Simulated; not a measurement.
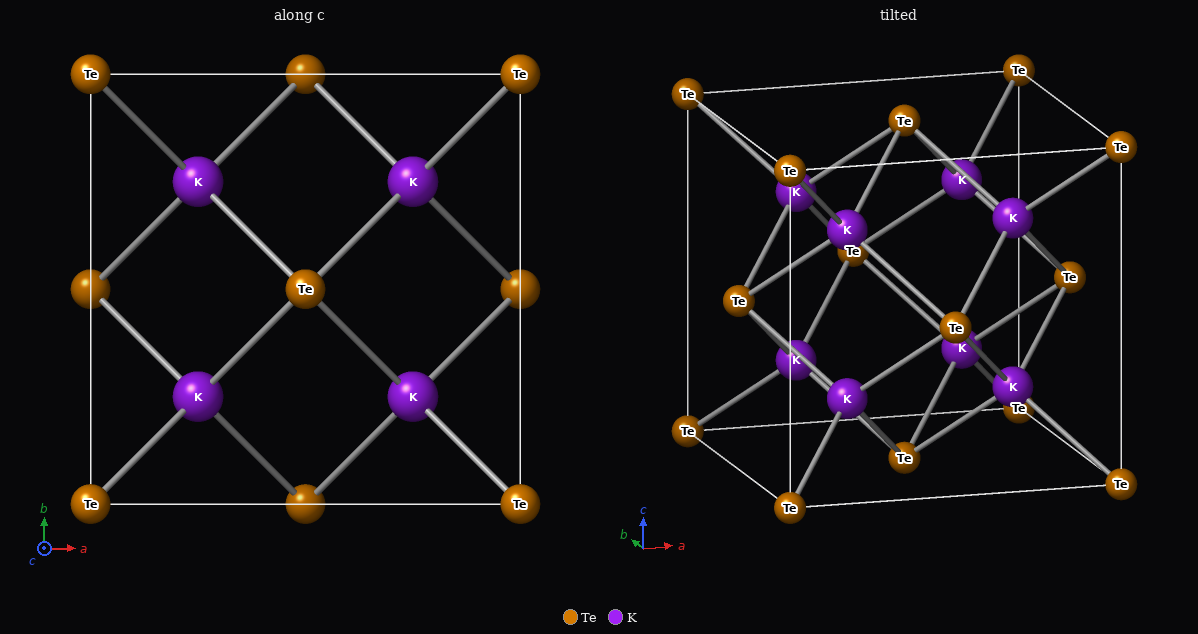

Crystal structure, ball-and-stick style, seen along the c axis and slightly off an axis. The wireframe shows the conventional unit cell.

K$_{2}$Te, space group Fm-3m (No. 225), a = 8.22 Å, b = 8.22 Å, c = 8.22 Å, α = 90.00°, β = 90.00°, γ = 90.00°.

All computed values are from the program, DFT, HSE06, plane waves, PAW. Settings: plane-wave cutoff 420 eV, k-points about 0.33 Å⁻¹ apart, no spin polarisation.

> Is the electronic structure metallic or gapped?

A semiconductor at this level, with a gap of 2.90 eV, indirect; the smallest direct gap is 2.94 eV.

> Would the cell expand or shrink if it could?

The computed pressure is -0.1 GPa, close to zero.

The structure was taken from a structure type filled with these elements by a generator (whether the compound takes this form wasn't checked). The cell was then strained or its atoms displaced on purpose. A calculation with the program used it as input.

Time and hardware: the HSE06 single point behind this (3 atoms in its input) took 73 s (wall time) on 4 threads of Arm Neoverse N1. The host was shared, and the program was a development build.
